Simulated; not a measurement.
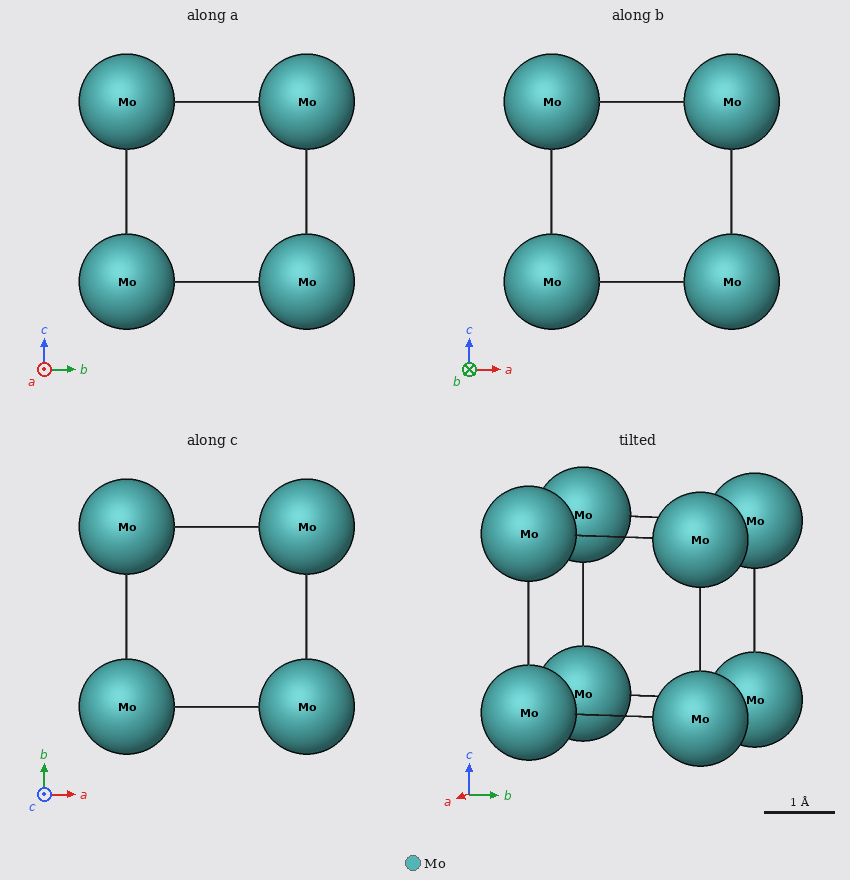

We look at a spheres-only model of the crystal along the a axis, along the b axis, along the c axis and slightly off an axis. The lines enclose the conventional unit cell; boundary atoms appear with their images.

Lattice parameters: a = 2.575 Å, b = 2.575 Å, c = 2.575 Å, α = 90.00°, β = 90.00°, γ = 90.00°. Put a along x and b in the xy plane.

Put the structure into a POSCAR file.

```
Mo
1.0
     2.575    0.000    0.000
     0.000    2.575    0.000
     0.000    0.000    2.575
Mo
1
Direct
  0.0000 0.0000 0.0000
```

Starting structure: a textbook structure type filled with this element (whether it is the usual form wasn't checked). It is drawn as it came out of a relaxation with DFT PBEsol, scalar-relativistic, plane waves, PAW.

Cost: the PBEsol cell relaxation behind this took 4 s of wall time on one thread (processor not recorded). The program was a development build.
